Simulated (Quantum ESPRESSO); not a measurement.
# Projected density-of-states run, with input and output: SbRu (part 2 of 2)

The same run, continued: SbRu (R-3m, 4 atoms in the cell); Kohn-Sham DFT of a periodic cell, optB86b-vdW, PseudoDojo 0.4 SR PBE stringent, no spin polarisation (Quantum ESPRESSO 7.5); cutoff 1360.57 eV, 4×4×4 k-mesh, fermi-dirac of 0.05 eV. The structure was made by swapping elements on the sites of another compound; it need not be a known phase.

The program's output, continued
```
  -127.2468-127.2468 -80.4231 -80.4229 -80.3553 -80.3552 -80.3552 -80.3551
   -55.5336 -55.4381 -25.8399 -25.7882 -25.7333 -25.5107 -25.3899 -25.3792
   -12.4315 -12.4259 -12.4196 -12.4132 -12.4053 -12.4041 -12.3586 -12.3537
   -12.3506 -12.3452   5.7209   7.0302  11.4311  12.4023  12.6660  12.7674
    13.6401  13.8622  14.2498  14.5017  15.9895  16.2469  16.4145  16.6735
    18.9844  19.4273  20.6950  20.9261  22.1623  23.7000  24.1437  24.8548
    25.9452  26.5151  27.5927

          k =-0.4588 1.3245-0.0878 (  9258 PWs)   bands (ev):

  -127.2468-127.2468 -80.4230 -80.4229 -80.3553 -80.3553 -80.3552 -80.3552
   -55.5067 -55.4640 -25.8482 -25.8343 -25.7706 -25.4551 -25.3989 -25.3540
   -12.4330 -12.4289 -12.4196 -12.4082 -12.4069 -12.3986 -12.3548 -12.3526
   -12.3440 -12.3424   6.7968   7.4529  11.6040  12.0451  12.5166  13.1015
    13.6562  13.8949  14.3143  14.8383  15.4753  15.9189  16.0741  16.4998
    16.8942  17.1118  18.5472  20.6510  22.0079  23.7418  24.5456  25.6859
    26.4277  27.6736  28.2620

          k =-0.4588 0.7947-0.0000 (  9251 PWs)   bands (ev):

  -127.2468-127.2468 -80.4231 -80.4229 -80.3553 -80.3553 -80.3552 -80.3552
   -55.5067 -55.4640 -25.8483 -25.8343 -25.7706 -25.4551 -25.3989 -25.3540
   -12.4338 -12.4263 -12.4220 -12.4078 -12.4074 -12.3980 -12.3540 -12.3532
   -12.3440 -12.3425   6.6878   7.6323  11.3238  12.1353  12.2444  13.1692
    13.8346  14.3361  14.4068  15.1627  15.2317  16.0391  16.2955  16.3404
    16.5073  16.7730  17.8566  21.3687  22.6432  23.5570  25.1256  25.6622
    26.5133  26.8531  27.8915

          k = 0.9176 0.5298-0.3512 (  9242 PWs)   bands (ev):

  -127.2468-127.2468 -80.4230 -80.4230 -80.3553 -80.3553 -80.3552 -80.3552
   -55.5067 -55.4640 -25.8521 -25.8407 -25.7552 -25.4730 -25.3784 -25.3617
   -12.4324 -12.4254 -12.4243 -12.4119 -12.4015 -12.4008 -12.3591 -12.3533
   -12.3412 -12.3391   7.1073   7.1517  11.3968  11.6737  12.5726  12.9651
    14.1083  14.1537  14.3967  15.3018  15.3945  15.9903  16.1377  16.6625
    16.7212  16.9279  17.9262  21.8507  22.8277  23.2748  23.4461  24.2925
    24.5220  26.6930  30.4377

          k =-0.0000 0.0000 0.2634 (  9247 PWs)   bands (ev):

  -127.2468-127.2468 -80.4231 -80.4229 -80.3552 -80.3552 -80.3551 -80.3551
   -55.5503 -55.4222 -25.8263 -25.7088 -25.7088 -25.5789 -25.3992 -25.3992
   -12.4272 -12.4272 -12.4218 -12.4108 -12.4074 -12.4074 -12.3590 -12.3590
   -12.3532 -12.3532   5.0730   6.4234  11.3208  12.4324  12.4324  12.9656
    12.9656  13.2168  15.4055  15.4055  16.3921  16.3921  16.7809  18.4343
    20.2028  20.2028  21.9058  21.9058  22.6422  22.8329  24.4525  25.4989
    25.4989  25.9761  26.5333

          k =-0.0000 1.5894-0.0000 (  9260 PWs)   bands (ev):

  -127.2468-127.2468 -80.4231 -80.4229 -80.3553 -80.3552 -80.3552 -80.3551
   -55.5336 -55.4381 -25.8398 -25.7882 -25.7333 -25.5107 -25.3899 -25.3792
   -12.4353 -12.4266 -12.4174 -12.4107 -12.4051 -12.4045 -12.3587 -12.3534
   -12.3492 -12.3467   5.8953   6.7501  11.6852  12.2218  12.5711  12.8051
    13.1976  13.8633  14.7808  14.9785  15.9167  16.2069  16.7665  17.6108
    18.1262  18.7723  18.8104  21.5624  22.3204  23.1799  24.7913  25.9903
    26.1912  26.6964  27.7079

          k =-0.0000 1.0596 0.0878 (  9251 PWs)   bands (ev):

  -127.2468-127.2468 -80.4230 -80.4229 -80.3553 -80.3553 -80.3552 -80.3552
   -55.5067 -55.4640 -25.8521 -25.8407 -25.7552 -25.4730 -25.3784 -25.3617
   -12.4339 -12.4246 -12.4239 -12.4112 -12.4022 -12.4005 -12.3582 -12.3539
   -12.3409 -12.3394   6.9041   7.3974  11.1685  11.4833  13.0214  13.1828
    13.9852  14.1136  14.4656  15.2860  15.3046  15.9664  16.0316  16.5132
    16.6126  17.0976  18.5328  20.9900  21.5100  22.8226  24.1476  25.6822
    25.9608  27.3935  28.1490

          k = 1.3765 0.7947-0.2634 (  9256 PWs)   bands (ev):

  -127.2468-127.2468 -80.4231 -80.4229 -80.3553 -80.3552 -80.3552 -80.3551
   -55.5336 -55.4381 -25.8398 -25.7882 -25.7333 -25.5107 -25.3899 -25.3792
   -12.4346 -12.4266 -12.4155 -12.4133 -12.4050 -12.4045 -12.3586 -12.3536
   -12.3500 -12.3459   6.0859   6.4849  12.0058  12.1770  12.6111  12.7784
    13.2763  13.8520  14.6891  14.8826  15.7046  16.2137  16.6889  16.8313
    18.5632  18.8212  19.7684  21.6333  21.8370  23.6084  24.8936  25.2263
    25.7198  26.7121  27.6409

          k = 1.3765 0.2649-0.1756 (  9264 PWs)   bands (ev):

  -127.2468-127.2468 -80.4230 -80.4230 -80.3553 -80.3553 -80.3552 -80.3552
   -55.5067 -55.4640 -25.8482 -25.8343 -25.7706 -25.4551 -25.3988 -25.3540
   -12.4319 -12.4313 -12.4171 -12.4101 -12.4061 -12.3989 -12.3552 -12.3522
   -12.3439 -12.3422   7.0616   7.1236  11.7926  12.3573  12.5990  13.0755
    13.2208  13.8921  14.0422  14.4109  15.5889  15.8404  16.1996  16.5241
    17.3426  17.4080  19.3868  20.0054  21.2495  22.7062  25.6159  26.2305
    26.4027  27.4189  27.9637

          k = 0.0000 0.0000-0.5267 (  9250 PWs)   bands (ev):

  -127.2468-127.2468 -80.4231 -80.4229 -80.3552 -80.3552 -80.3551 -80.3551
   -55.5503 -55.4222 -25.8262 -25.7088 -25.7088 -25.5790 -25.3992 -25.3992
   -12.4272 -12.4272 -12.4219 -12.4106 -12.4074 -12.4074 -12.3581 -12.3581
   -12.3542 -12.3542   5.5934   5.6944  11.8342  12.4453  12.4453  12.9399
    12.9399  13.3805  15.4113  15.4113  16.4010  16.4010  16.7950  17.2517
    20.6547  20.6547  21.2324  21.2324  22.7722  23.6142  24.0939  25.5149
    25.5149  26.8935  27.1101

     the Fermi energy is    16.4974 ev

!    total energy              =   -1414.87198748 Ry
     estimated scf accuracy    <          7.7E-11 Ry
     smearing contrib. (-TS)   =      -0.00432496 Ry
     internal energy E=F+TS    =   -1414.86766253 Ry

     The total energy is F=E-TS. E is the sum of the following terms:
     one-electron contribution =    -801.06289201 Ry
     hartree contribution      =     412.90193502 Ry
     xc contribution           =    -206.20073372 Ry
     ewald contribution        =    -820.50597183 Ry

     convergence has been achieved in  10 iterations

     Forces acting on atoms (cartesian axes, Ry/au):

     atom    1 type  1   force =     0.00000000    0.00000000   -0.07540919
     atom    2 type  1   force =    -0.00000000    0.00000000    0.07540919
     atom    3 type  2   force =    -0.00000000   -0.00000000    0.08293138
     atom    4 type  2   force =     0.00000000    0.00000000   -0.08293138

     Total force =     0.158519     Total SCF correction =     0.000030

     Computing stress (Cartesian axis) and pressure

          total   stress  (Ry/bohr**3)                   (kbar)     P=      151.87
   0.00127517   0.00000000  -0.00000000          187.58        0.00       -0.00
   0.00000000   0.00127517  -0.00000000            0.00      187.58       -0.00
  -0.00000000  -0.00000000   0.00054678           -0.00       -0.00       80.43

=------------------------------------------------------------------------------=
   JOB DONE.
=------------------------------------------------------------------------------=
```

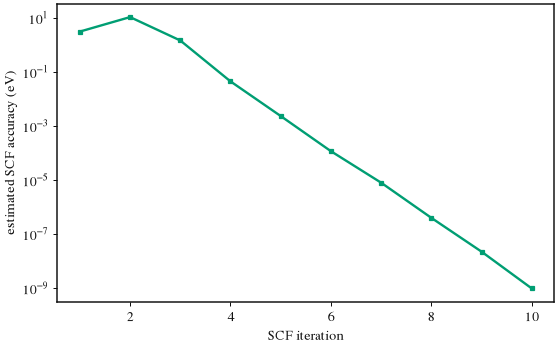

**Figure 1.** Convergence of the self-consistent field: estimated SCF accuracy against the iteration. The field takes 10 iterations in all.

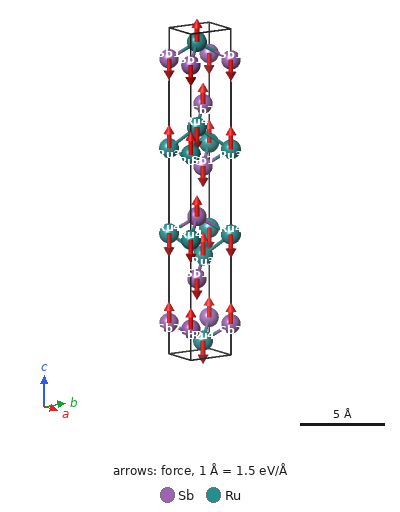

**Figure 2.** Forces on the atoms as red arrows (ball-and-stick view of the cell 3 times as large as that of the calculation, set on its symmetry axes, seen slightly off an axis; atoms are numbered from 1 in the order of the input). The largest act on Ru3, Ru4 (2.13 eV/Å); Sb1, Sb2 (1.94 eV/Å). 

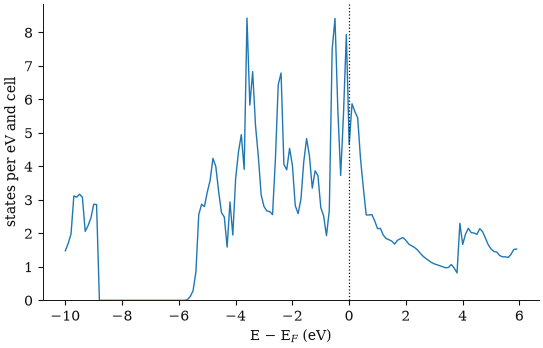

**Figure 3.** Density of states from the levels on the mesh of the run, whose fine structure reflects that mesh, with energies from the Fermi level of the run. At the top of the window the curve may fall because the computed bands end.

The run was set up as follows.

Input file
```
&CONTROL
  calculation = 'scf'
  prefix = 'pwscf'
  outdir = './tmp'
  pseudo_dir = './pseudo'
  tprnfor = .true.
  tstress = .true.
  disk_io = 'low'
/
&SYSTEM
  ibrav = 0
  nat = 4
  ntyp = 2
  ecutwfc = 100
  nbnd = 51
  input_dft = 'vdw-df-ob86'
  occupations = 'smearing'
  smearing = 'fd'
  degauss = 0.00367493
/
&ELECTRONS
  conv_thr = 8d-10
  electron_maxstep = 120
  mixing_beta = 0.5
/
ATOMIC_SPECIES
Sb   121.7600 Sb.upf
Ru   101.0700 Ru.upf
CELL_PARAMETERS angstrom
   1.8878972700    1.0899780000    6.5777910200
  -1.8878972700    1.0899780000    6.5777910200
   0.0000000000   -2.1799559900    6.5777910200
ATOMIC_POSITIONS angstrom
Sb     0.0000000000    0.0000000090   17.8513991006
Sb     0.0000000000    0.0000000010    1.8819739594
Ru     0.0000000000    0.0000000063   12.4436939633
Ru     0.0000000000    0.0000000037    7.2896790967
K_POINTS automatic
4 4 4 0 0 0
```

File nscf.in
```
&CONTROL
  calculation = 'nscf'
  prefix = 'pwscf'
  outdir = './tmp'
  pseudo_dir = './pseudo'
  disk_io = 'low'
/
&SYSTEM
  ibrav = 0
  nat = 4
  ntyp = 2
  ecutwfc = 100
  nbnd = 51
  input_dft = 'vdw-df-ob86'
  occupations = 'tetrahedra_opt'
/
&ELECTRONS
  conv_thr = 1d-08
  electron_maxstep = 120
  mixing_beta = 0.5
/
ATOMIC_SPECIES
Sb   121.7600 Sb.upf
Ru   101.0700 Ru.upf
CELL_PARAMETERS angstrom
   1.8878972700    1.0899780000    6.5777910200
  -1.8878972700    1.0899780000    6.5777910200
   0.0000000000   -2.1799559900    6.5777910200
ATOMIC_POSITIONS angstrom
Sb     0.0000000000    0.0000000090   17.8513991006
Sb     0.0000000000    0.0000000010    1.8819739594
Ru     0.0000000000    0.0000000063   12.4436939633
Ru     0.0000000000    0.0000000037    7.2896790967
K_POINTS automatic
6 6 6 0 0 0
```

File projwfc.in
```
&PROJWFC
  prefix = 'pwscf'
  outdir = './tmp'
  filpdos = 'p'
  Emin = 2
  Emax = 27
  DeltaE = 0.05
/
```

Run as:
```bash
OMP_NUM_THREADS=1 pw.x -in pw.in > pw.out
OMP_NUM_THREADS=1 pw.x -in nscf.in > nscf.out
OMP_NUM_THREADS=1 projwfc.x -in projwfc.in > projwfc.out
```

Results in brief

```csv
quantity,value
outcome,converged
space group (tolerance 0.01 Å),R-3m (166)
electrons treated,78
free energy,−19250.3141 eV
Fermi energy,16.497 eV
gap on the k-point mesh,none (metallic)
pressure,15.19 GPa
largest force (length of the vector),2.132 eV/Å
hardware,"1 thread of Intel Xeon @ 2.50GHz (Skylake/Cascade Lake), 16 GiB of memory available, shared host"
wall time,16 min
peak memory,0.72 GiB
```

Notes

Further notes kept with the run: potentials made for another functional. Points of doubt noted for this run: coarse mesh; potentials made for another functional. The k-point mesh may be coarse for a cell of this size, so the results may not be converged.
